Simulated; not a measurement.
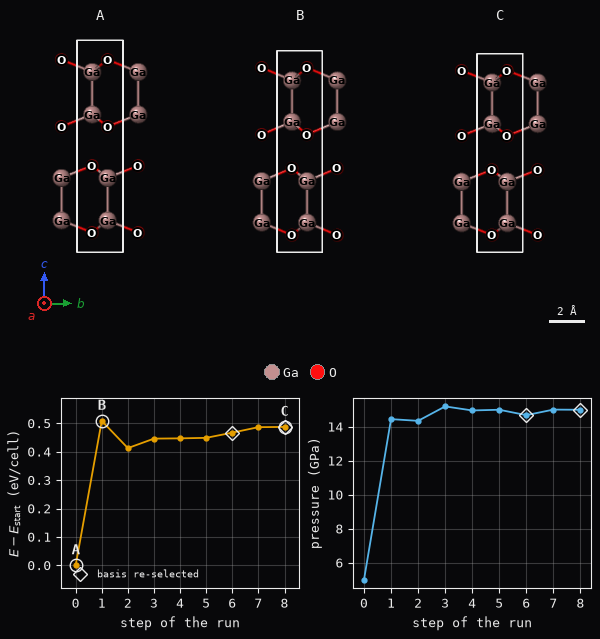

Frames of a relaxation of solid GaO (a generated structure, set up in P6_3/mmc), marked on the history of the run. A ball-and-stick model of the cell of the calculation, seen along the a axis.

Case: relaxed at 15 GPa.

Level of theory: DFT PBE, scalar-relativistic, plane waves, PAW. (plane-wave cutoff 420 eV; k-point mesh 12 × 12 × 4; occupations fixed; target pressure 15 GPa; no spin polarisation; cell and atoms relaxed; force threshold 0.001 eV/Å; at most 60 steps)

Q: Describe the path.

A: Over 6 accepted moves (8 points after the start) the energy rises by 0.487 eV per cell of the calculation. With the target pressure of 15 GPa, the enthalpy E + pV changes by −0.290 eV per cell of the calculation. The pressure goes from 5.00 to 15.00 GPa. At 2 points the geometry stayed and the basis and grid were re-selected for the new cell (energy shift of 18.3 meV per cell of the calculation at most each time). The largest moves relative to the cell, 0.071 Å, are those of O atoms. Largest moves by element: O 0.071 Å, Ga 0.048 Å. Cell: a = b 3.092 → 3.061 Å (−1.0 %), c 12.307 → 11.535 Å (−6.3 %). Volume −8.1 %. Near-neighbour distances that change, for instance: Ga–Ga 2.470 → 2.410 Å, Ga–O 1.921 → 1.896 Å. The space group stays P6_3/mmc (No. 194). The run took 2.7 min on 2 threads of Intel(R) Xeon(R) Processor @ 2.50GHz (Skylake/Cascade Lake), on a shared host, peak memory 0.55 GiB. Energy changes below include the shifts from bases selected anew. From step 0 to 1: O atoms move most (0.09 Å), volume −8.2 %, energy +0.509 eV per cell of the calculation. From step 1 to 8: O atoms move most (0.02 Å), energy −21.4 meV per cell of the calculation.

```json
{"step": "0", "E − E(0), meV/atom": "0.00", "largest force component, eV/Å": "0.0000", "pressure, GPa": "5.00", "volume, Å³/atom": "12.734", "note": ""}
{"step": "1", "E − E(0), meV/atom": "63.60", "largest force component, eV/Å": "0.4802", "pressure, GPa": "14.45", "volume, Å³/atom": "11.689", "note": ""}
{"step": "2", "E − E(0), meV/atom": "51.61", "largest force component, eV/Å": "0.1562", "pressure, GPa": "14.35", "volume, Å³/atom": "11.783", "note": ""}
{"step": "3", "E − E(0), meV/atom": "55.79", "largest force component, eV/Å": "0.0319", "pressure, GPa": "15.20", "volume, Å³/atom": "11.730", "note": ""}
{"step": "4", "E − E(0), meV/atom": "55.90", "largest force component, eV/Å": "0.0198", "pressure, GPa": "14.96", "volume, Å³/atom": "11.727", "note": ""}
{"step": "5", "E − E(0), meV/atom": "56.13", "largest force component, eV/Å": "0.0001", "pressure, GPa": "15.00", "volume, Å³/atom": "11.724", "note": ""}
{"step": "6", "E − E(0), meV/atom": "58.42", "largest force component, eV/Å": "0.0008", "pressure, GPa": "14.68", "volume, Å³/atom": "11.724", "note": "same geometry, new basis"}
{"step": "7", "E − E(0), meV/atom": "60.83", "largest force component, eV/Å": "0.0004", "pressure, GPa": "15.01", "volume, Å³/atom": "11.697", "note": ""}
{"step": "8", "E − E(0), meV/atom": "60.93", "largest force component, eV/Å": "0.0004", "pressure, GPa": "15.00", "volume, Å³/atom": "11.697", "note": "same geometry, new basis"}
```

Limits of the set-up: without a dispersion correction the spacing of layers or molecules that only dispersion holds together is unreliable.
